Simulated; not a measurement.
System: Ta.

Input file:

```
crystal:
  lattice:
    - [0.0, 2.1516823927, 2.1516823927]
    - [2.1516823927, 0.0, 2.1516823927]
    - [2.1516823927, 2.1516823927, 0.0]
  atoms:
    - { symbol: Ta, position: [0.0, 0.0, 0.0] }
hamiltonian:
  xc: rpbe
  pseudopotentials:
    kind: paw
    paw:
      Ta: "pseudopotentials/Ta.paw"
basis:
  ecutwfc: 420
  fft_grid_basis: typed
kpoints:
  mp_grid: { grid: [14, 14, 14], shift: [0, 0, 0] }
magnetization:
  spin_polarized: false
scf:
  occupations: { method: fermi_dirac, width: 0.1 }
  lower_state_search: "off"
output:
  stress: true
  write_density: true
  write_potential: true
  elf: true
  volumetric_format: npy
```

Below, planes, directions and counts refer to the conventional cell (a = 4.30 Å, b = 4.30 Å, c = 4.30 Å, α = 90.00°, β = 90.00°, γ = 90.00°).

Space group Fm-3m; set up as Ta, fcc; a generated structure, not necessarily the stable one; changed on purpose from its base cell (volume × 1.04); computed pressure about −7 GPa in this cell; computed without spin polarisation.

Computed with DFT, RPBE, plane waves (420 eV) with PAW, scalar-relativistic.

Question: Predict the valence pseudo-density and electron localisation function between the atoms.

Answer: Ta–Ta (3.04 Å): the density is about 0.25 e/Å³ at the midpoint; the ELF is about 0.30 at the midpoint.

Question: Does the calculation give a band gap?

Answer: It has no gap at the Fermi level in this calculation.

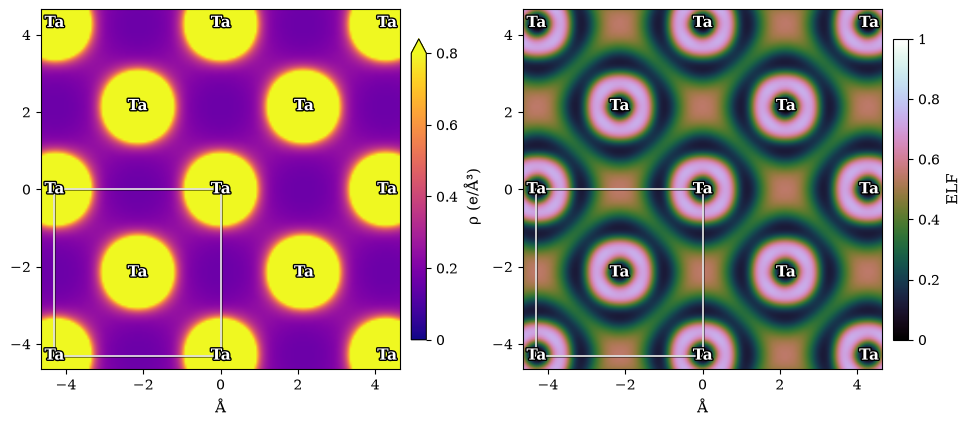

Computed valence pseudo-density and electron localisation function on the (100) plane of the conventional cell, in this order. 

The density is the valence pseudo-density of a PAW calculation; it isn't the true density close to the nuclei.

Run time: the RPBE equation of state behind this took 1.1 s of wall time on 2 threads (processor not recorded). The program was a development build.
